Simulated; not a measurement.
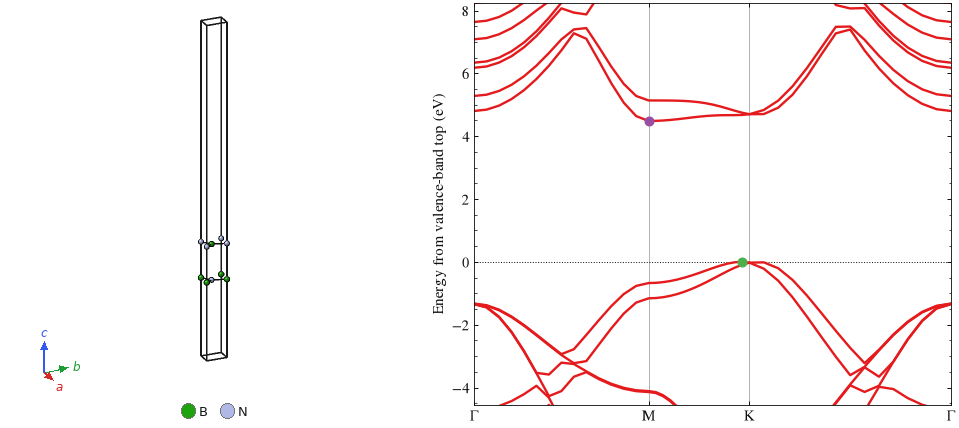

Band structure of BN (sheet), 4 atoms in the cell, beside the structure. DFT PBE+D3(BJ), scalar-relativistic, plane waves, PAW, no spin polarisation, 12×12×1 k mesh, Gaussian smearing of 0.02 eV. Energies are counted from the top of the valence band.

The bands leave a gap. The gap along this path is 4.48 eV and indirect, from the valence-band top between M and K to the conduction-band bottom at M; the smallest direct gap is 4.68 eV, between M and K. The top valence band spans 3.2 eV and the lowest conduction band 2.9 eV. The direct gaps are 5.16 eV at M, 4.72 eV at K and 6.13 eV at Γ.

The structure is an invented one, so it need not be a known or stable phase.

Cost: the PBE+D3(BJ) single point behind this (4 atoms in its input) took 80 s of wall time on one thread of Intel Xeon at 2.7 GHz, with a peak memory of 0.42 GiB. The host was shared, so the time is rough. The program was a development build.
